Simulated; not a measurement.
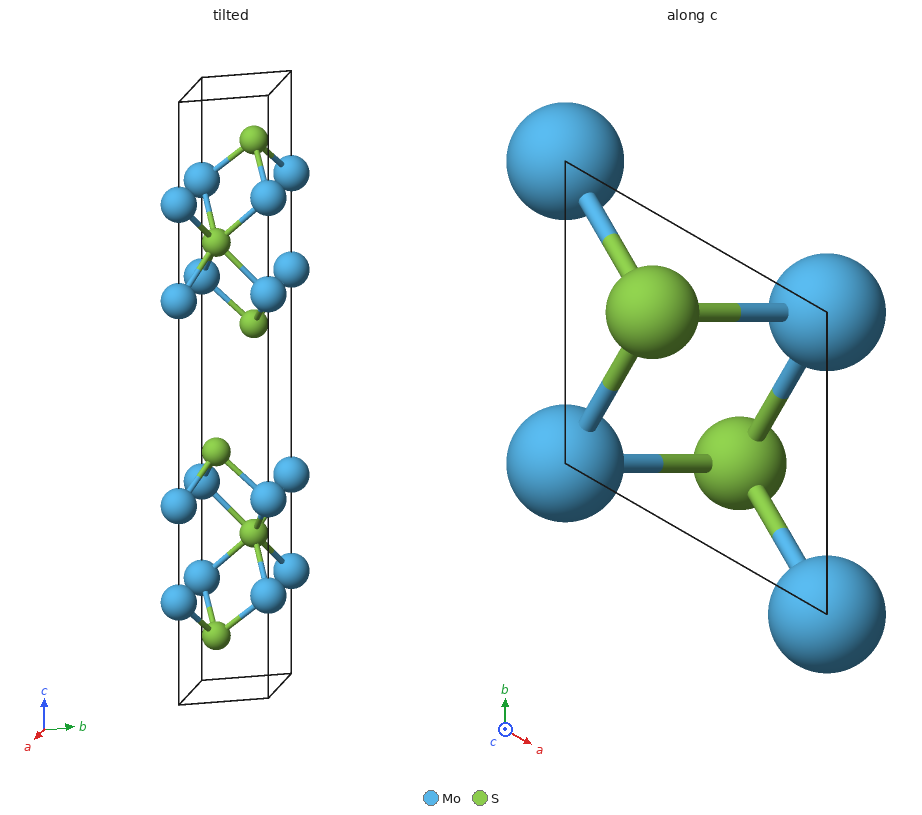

An orthographic ball-and-stick view of the structure, slightly off an axis and along the c axis. The conventional unit cell is drawn as a box. Cell: a = 3.18 Å, b = 3.18 Å, c = 21.44 Å, α = 90.00°, β = 90.00°, γ = 120.00°.

Origin of the cell: a structure type filled with these elements by a generator (whether the compound takes this form wasn't checked). Earlier steps of the study may have refined or changed the cell and positions. The program was used for an electronic-structure calculation on it.

Question: Describe the crystal.

Answer: The structure is one of Mo2S3. The lattice is primitive hexagonal and the space group P6_3/mmc (No. 194). With Z = 2, the cell contains 4 Mo, 6 S. The coordination shell of Mo holds six S in a distorted octahedral arrangement at about 2.4 to 2.5 Å. S takes two kinds of site: 4f with three Mo in a trigonal pyramidal arrangement at about 2.4 Å; 2c with six Mo in a trigonal prismatic arrangement at about 2.5 Å. Some metal-metal contacts may not be counted. The contacts within bonding distance build Mo2S3 layers parallel to (001).

Setup: DFT PBE, scalar-relativistic, plane waves, PAW; plane waves up to 420 eV, k-mesh 12×12×2, Gaussian smearing of 0.1 eV, no spin polarisation.

Question: Is it conducting or gapped at this level?

Answer: No gap: in this calculation bands cross the Fermi level.

Question: How charged are the atoms, by the Bader scheme?

Answer: Mo +1.14 e; S -1.03 to -0.63 e.

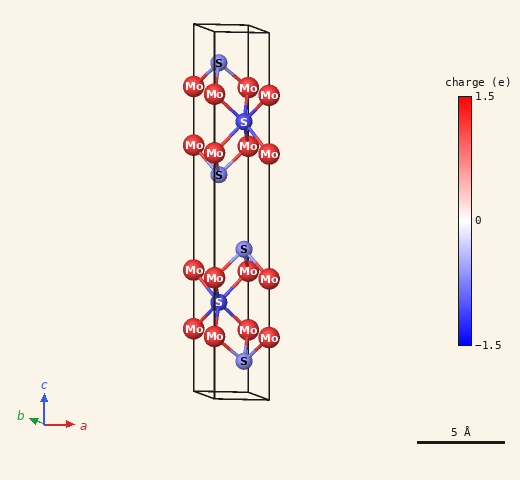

The atoms coloured by those charges. The run's cell of 10 atoms is drawn.

Question: Has the structure come to rest?

Answer: Yes. All forces vanish to within 0.01 eV/Å. The pressure is 0.0 GPa, close to zero.

Run time: the PBE single point behind this (10 atoms in its input) took 5.2 min on one thread of Arm Neoverse N1, with a peak memory of 1.1 GiB. The command was `dft run input.yaml --threads 1 --pin off --max-ram 2560MiB --backend cpu --events-out ev --progress --plain --runs-dir out`. The host was shared with other jobs. The program was a development build.
